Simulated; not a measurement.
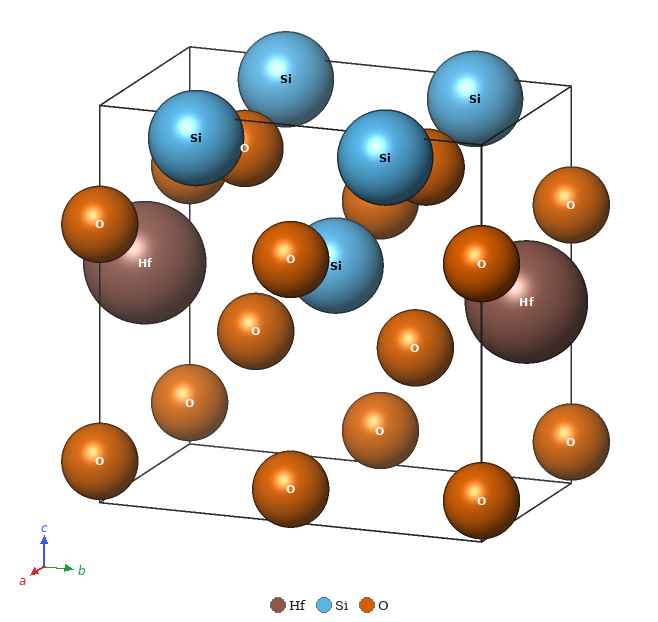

We look at a spheres-only model of the crystal from a general direction. Atoms at the boundary of the conventional unit cell (the box) are drawn once for each face, edge or corner they touch.

HfSi₃O₈, space group Pmm2 (No. 25), a = 3.44 Å, b = 5.81 Å, c = 5.82 Å, α = 90.00°, β = 90.00°, γ = 90.00°.

Results below were computed with difference of finished runs, DFT, r2SCAN, plane waves, PAW; the settings were a 500 eV plane-wave basis.

> Classify it as metallic or gapped, with the value.

An insulator at this level, with a gap of 4.67 eV.

Origin of the cell: a structure type filled with these elements by a generator (whether the compound takes this form wasn't checked). Earlier steps of the study may have refined or changed the cell and positions. It was run through an electronic-structure code as a DFT input.
